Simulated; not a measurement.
## What a change does: single-point calculation on Ir

System: Ir (P6₃/mmc, 2 atoms in the cell).
Method of the first run: DFT PBE, scalar-relativistic, plane waves, PAW, no spin polarisation.

The structure was built on a prototype by a generator; it need not be a known phase. Text and figures count atoms from 1; the logs count them from 0 in places.

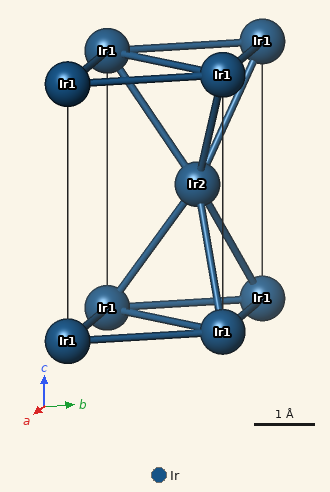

Figure 1. The structure (ball-and-stick view of the cell of the calculation, seen slightly off an axis; atoms are numbered from 1 in the order of the input).

## The input, the first run
```yaml
crystal:
  lattice:
    - [2.709068, 0.0, 0.0]
    - [-1.354534, 2.346121, 0.0]
    - [0.0, 0.0, 4.423889]
  atoms:
    - { symbol: Ir, position: [0.0, 0.0, 0.0] }
    - { symbol: Ir, position: [0.33333333, 0.66666667, 0.5] }
basis:
  ecutwfc: 420
kpoints:
  mp_grid: { grid: [6, 6, 4] }
hamiltonian:
  xc: pbe
scf:
  occupations: { method: gaussian, width: 0.1 }
output:
  forces: true
  stress: true
  eigenvalues: true
```

Launched with:
```bash
dft run input.yaml --threads 1 --pin off --max-ram 2560MiB --backend cpu --events-out ev --progress --plain --runs-dir out
```

Hardware: 1 thread of AMD EPYC (Zen 3), 189 GiB of memory available, shared host.

## Output, shortened to warnings, some set-up lines, iterations and results (the first run)
```
Basis set: ecut = 420 eV, 549 PW (Γ), exchange–correlation on 40×40×60 points (8 copies of the dense FFT grid, shifted against one another)
Symmetry: 24 space group operations
k-points: 21 of 144
Initial density: superposition of atomic densities (neutral atoms: chi_scale 0, normalization atom), corrected by the library's trained network
[...]
SCF iter   1: F=—  HF=-23870.404089 eV  |F-HF|=—  |Δ(HF+E_count)|=         —  Δρ=1.30e-2  dr2=1.56e-2  ethr=1.77e-3  ⟨swp⟩=4.6  Hψ=1732  notcnv=0
SCF iter   2: F=—  HF=-23870.405572 eV  |F-HF|=—  |Δ(HF+E_count)|=   1.48e-3  Δρ=7.23e-3  dr2=5.04e-3  ethr=4.58e-5  ⟨swp⟩=1.0  Hψ=610  notcnv=0
SCF iter   3: F=—  HF=-23870.406309 eV  |F-HF|=—  |Δ(HF+E_count)|=   7.37e-4  Δρ=4.10e-4  dr2=1.45e-5  ethr=1.48e-5  ⟨swp⟩=2.1  Hψ=604  notcnv=0
SCF iter   4: F=—  HF=-23870.406302 eV  |F-HF|=—  |Δ(HF+E_count)|=   7.33e-6  Δρ=4.93e-5  dr2=4.99e-7  ethr=4.28e-8  ⟨swp⟩=2.3  Hψ=745  notcnv=0
SCF iter   5: F=-23870.406301 eV  HF=-23870.406302 eV  |F-HF|=2.21e-8  |Δ(HF+E_count)|=   8.51e-8  Δρ=1.27e-5  dr2=3.05e-8  ethr=1.47e-9  ⟨swp⟩=2.0  Hψ=721  notcnv=0
SCF iter   6: F=-23870.406301 eV  HF=-23870.406301 eV  |F-HF|=1.16e-10  |Δ(HF+E_count)|=   9.22e-9  Δρ=2.21e-6  dr2=4.50e-10  ethr=8.98e-11  ⟨swp⟩=2.4  Hψ=1460  notcnv=0
SCF 1 converged in 6 iterations: F = -23870.406301 eV  dr2 = 4.50e-10
SCF converged after 6 iterations
Free energy (F): -23870.406301 eV
Harris-Foulkes:  -23870.406301 eV  (|F-HF|=1.16e-10)
Internal energy: -23870.397256 eV  (E = F + TS)
E sigma→0 (E₀):  -23870.401779 eV
Entropy (-TS):   -0.009045 eV (-4.523 meV/atom)
Fermi energy:    25.938782 eV
--- Per-component energies (eV) ---
  E_band       = -158.337784
  E_kinetic    = 1248.015274
  E_local      = -2113.604430  (includes V_loc(G=0)·N_el)
  E_nonlocal   = 145.224322
  E_hartree    = 813.606677
  E_xc         = -536.746606
  E_vxc        = -601.298712  (∫ρ·V_xc dr)
  E_paw        = -18446.955386  (= ΣΔE_a)
  E_vpaw       = -463.886986  (= ΣTr[D̂ρ^β])
  E_aug_tail   = 0.000107  (compensation charges beyond the density's cutoff)
  E_ewald      = -4979.937214
  E_smearing   = -0.009045  (= −TS)
  E_closure    = 0.000000  (closes the sum)
  Σ components = -23870.406301   (vs F -23870.406301, Δ=0.00e0)
--- Forces (eV/Å), atoms counted from 1 ---
  atom   1  Ir    -0.00000000     0.00000000     0.00000000
  atom   2  Ir     0.00000000    -0.00000000     0.00000000
  max |Σ_I F_I| component: 9.25e-18 eV/Å
--- Stress (GPa, compression-positive) ---
       16.554579       0.000000       0.000000
        0.000000      16.554579       0.000000
        0.000000       0.000000       6.694886
  P = ⅓ Tr σ = 13.2680 GPa (132.680 kbar)
```

For the second run the input was changed thus:
```diff
-    - [2.709068, 0.0, 0.0]
-    - [-1.354534, 2.346121, 0.0]
-    - [0.0, 0.0, 4.423889]
+    - [2.7481083567, 0.0, 0.0]
+    - [-1.3740541784, 2.3799316493, 0.0]
+    - [0.0, 0.0, 4.4531624021]
-    - { symbol: Ir, position: [0.33333333, 0.66666667, 0.5] }
+    - { symbol: Ir, position: [0.3333333333, 0.6666666667, 0.5] }
-  mp_grid: { grid: [6, 6, 4] }
+  mp_grid: { grid: [30, 30, 20] }
```

What does this change do to the results?

With the same functional and potentials, the second run lies 33.6 meV per atom lower (other lines of the input change too). The pressure goes from 13.27 to 0.02 GPa. The volume per atom goes from 14.06 to 14.56 Å³. The number of SCF iterations is the same. The irreducible k-points go from 21 to 1001. The plane waves at Γ go from 549 to 573. On the same kind of shared host the second run took about 16 times as long.

## Output, shortened to warnings, some set-up lines, iterations and results (the second run)
```
Basis set: ecut = 420 eV, 573 PW (Γ), exchange–correlation on 40×40×60 points (8 copies of the dense FFT grid, shifted against one another)
Symmetry: 24 space group operations
k-points: 1001 of 18000
Initial density: superposition of atomic densities (neutral atoms: chi_scale 0, normalization atom), corrected by the library's trained network
[...]
SCF iter   1: F=—  HF=-23870.468022 eV  |F-HF|=—  |Δ(HF+E_count)|=         —  Δρ=8.37e-3  dr2=6.60e-3  ethr=1.77e-3  ⟨swp⟩=4.5  Hψ=80201  notcnv=0
SCF iter   2: F=—  HF=-23870.471906 eV  |F-HF|=—  |Δ(HF+E_count)|=   3.88e-3  Δρ=4.92e-3  dr2=2.37e-3  ethr=1.94e-5  ⟨swp⟩=2.2  Hψ=35010  notcnv=0
SCF iter   3: F=—  HF=-23870.473548 eV  |F-HF|=—  |Δ(HF+E_count)|=   1.64e-3  Δρ=2.67e-4  dr2=6.96e-6  ethr=6.98e-6  ⟨swp⟩=2.0  Hψ=29928  notcnv=0
SCF iter   4: F=—  HF=-23870.473534 eV  |F-HF|=—  |Δ(HF+E_count)|=   1.41e-5  Δρ=4.51e-5  dr2=3.84e-7  ethr=2.05e-8  ⟨swp⟩=2.0  Hψ=30752  notcnv=0
SCF iter   5: F=-23870.473534 eV  HF=-23870.473534 eV  |F-HF|=9.54e-9  |Δ(HF+E_count)|=   7.80e-8  Δρ=1.04e-5  dr2=1.73e-8  ethr=1.13e-9  ⟨swp⟩=2.0  Hψ=34165  notcnv=0
SCF iter   6: F=-23870.473534 eV  HF=-23870.473534 eV  |F-HF|=2.55e-11  |Δ(HF+E_count)|=   4.48e-9  Δρ=1.66e-6  dr2=1.98e-10  ethr=5.08e-11  ⟨swp⟩=2.4  Hψ=65342  notcnv=0
SCF 1 converged in 6 iterations: F = -23870.473534 eV  dr2 = 1.98e-10
SCF converged after 6 iterations
Free energy (F): -23870.473534 eV
Harris-Foulkes:  -23870.473534 eV  (|F-HF|=2.55e-11)
Internal energy: -23870.461523 eV  (E = F + TS)
E sigma→0 (E₀):  -23870.467528 eV
Entropy (-TS):   -0.012011 eV (-6.006 meV/atom)
Fermi energy:    25.024224 eV
--- Per-component energies (eV) ---
  E_band       = -191.229317
  E_kinetic    = 1244.828421
  E_local      = -2194.853375  (includes V_loc(G=0)·N_el)
  E_nonlocal   = 145.083936
  E_hartree    = 838.451204
  E_xc         = -535.530954
  E_vxc        = -599.650217  (∫ρ·V_xc dr)
  E_paw        = -18446.670979  (= ΣΔE_a)
  E_vpaw       = -463.540457  (= ΣTr[D̂ρ^β])
  E_aug_tail   = 0.000111  (compensation charges beyond the density's cutoff)
  E_ewald      = -4921.769887
  E_smearing   = -0.012011  (= −TS)
  E_closure    = -0.000000  (closes the sum)
  Σ components = -23870.473534   (vs F -23870.473534, Δ=0.00e0)
--- Forces (eV/Å), atoms counted from 1 ---
  atom   1  Ir     0.00000000    -0.00000000    -0.00000000
  atom   2  Ir    -0.00000000     0.00000000     0.00000000
  max |Σ_I F_I| component: 1.85e-17 eV/Å
--- Stress (GPa, compression-positive) ---
       -0.085899      -0.000000       0.000000
       -0.000000      -0.085899       0.000000
        0.000000       0.000000       0.225022
  P = ⅓ Tr σ = 0.0177 GPa (0.177 kbar)
```

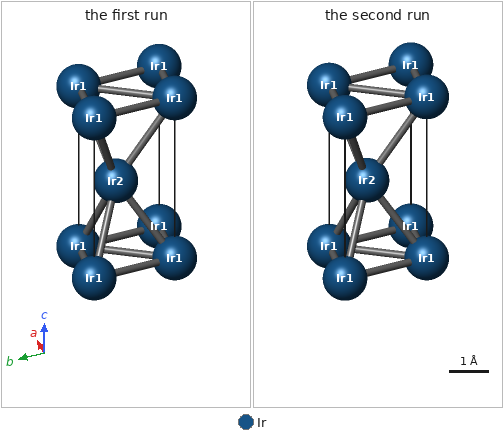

Figure 2. The two input geometries at one scale (ball-and-stick view of the cell of the calculation, seen at an oblique angle). No atom moves by more than 0.005 Å relative to the cell. Cell: a = b 2.709 → 2.748 Å (+1.4 %), c 4.424 → 4.453 Å (+0.7 %). Volume +3.6 %. Among the contacts that change: Ir1–Ir1 2.709 → 2.748 Å, Ir1–Ir2 2.709 → 2.734 Å.

## The two runs side by side

| quantity | the first run | the second run |
| --- | --- | --- |
| outcome | converged | converged |
| free energy per atom (eV) | −11935.2032 | −11935.2368 |
| energy per atom, smearing taken to zero (eV) | −11935.2009 | −11935.2338 |
| gap on the mesh (eV) | 0.00 | 0.00 |
| pressure (GPa) | 13.27 | 0.02 |
| volume per atom (Å³) | 14.06 | 14.56 |
| largest force (eV/Å) | 0.000 | 0.000 |
| SCF iterations | 6 | 6 |
| irreducible k-points | 21 | 1001 |
| plane waves at Γ | 549 | 573 |
| wall time (shared host) | 4.1 s | 66 s |

For both runs: Spin–orbit coupling is left out, which matters for Ir.
